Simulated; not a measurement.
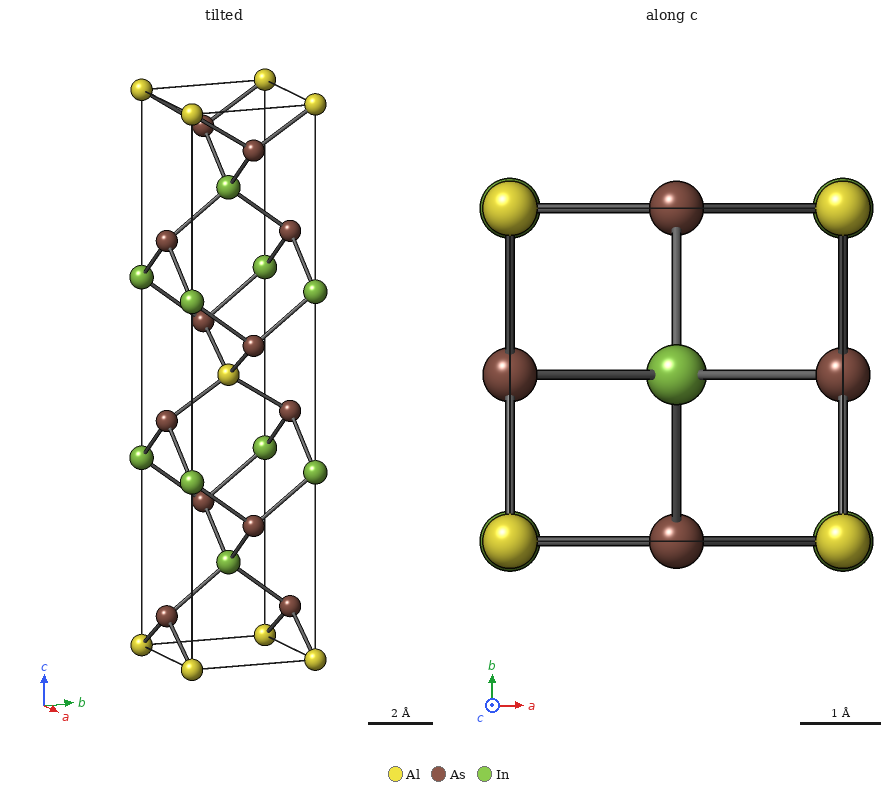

Structure drawing (ball-and-stick), viewed slightly off an axis and along the c axis. The parallelepiped is the conventional unit cell.

AlIn2As3, space group I-4m2 (No. 119), a = 4.210 Å, b = 4.210 Å, c = 17.912 Å, α = 90.00°, β = 90.00°, γ = 90.00°. Starting structure: a structure type filled with these elements by a generator (whether the compound takes this form wasn't checked). Earlier steps of the study may have refined or changed the cell and positions. It was the input of a calculation with the program.

This one geometry was computed with an electronic-structure code (DFT, plane waves, PAW) at five levels of theory: HSE06, PBE with spin-orbit coupling, PBE, r2SCAN and PBE0. It was relaxed beforehand with r2SCAN.

Which level gives the highest pressure at this volume, and what does that say about its equilibrium volume?

Answer. Highest: PBE with spin-orbit coupling (1.9 GPa) and PBE (2.0 GPa), which points to the largest equilibrium volume. Lowest, with the smallest volume: HSE06 (0.0 GPa), r2SCAN (0.0 GPa) and PBE0 (-0.1 GPa). Levels within 0.5 GPa of each other can't be told apart.

How does the band gap change with the level of theory?

Answer. PBE with spin-orbit coupling: a gap of 0.20 eV, direct; PBE: a gap of 0.30 eV, direct; r2SCAN: a gap of 0.78 eV, direct; HSE06: a gap of 1.05 eV, direct; PBE0: a gap of 1.60 eV, direct.

Collect the results in a table.

Answer.
| level | cutoff (eV) | k-mesh of the run's cell | gap (eV) | pressure (GPa) |
| --- | --- | --- | --- | --- |
| HSE06 | 420 | 6×6×6 | 1.05 | 0.0 |
| PBE with spin-orbit coupling | 420 | 8×8×8 | 0.20 | 1.9 |
| PBE | 420 | 8×8×8 | 0.30 | 2.0 |
| r2SCAN | 500 | 8×8×8 | 0.78 | 0.0 |
| PBE0 | 420 | 6×6×6 | 1.60 | -0.1 |

Gaps are taken on the k-mesh, the band path or extra points of each run.

Run times: 5 timed runs behind this (inputs of 6 atoms) took 13 s to 3.1 min of wall time each (median 44 s), on 2 threads of AMD EPYC 7R13 (Zen 3), plus one NVIDIA H100 GPU for 3 of the runs. For example: PBE band structure, 23 s on 2 threads; r2SCAN single point, 44 s on 2 threads; PBE0 single point, 2.8 min on one NVIDIA H100 GPU, with 2 threads; HSE06 single point, 3.1 min on one NVIDIA H100 GPU, with 2 threads. This isn't a like-for-like benchmark. The hosts were shared, and the program was a development build.
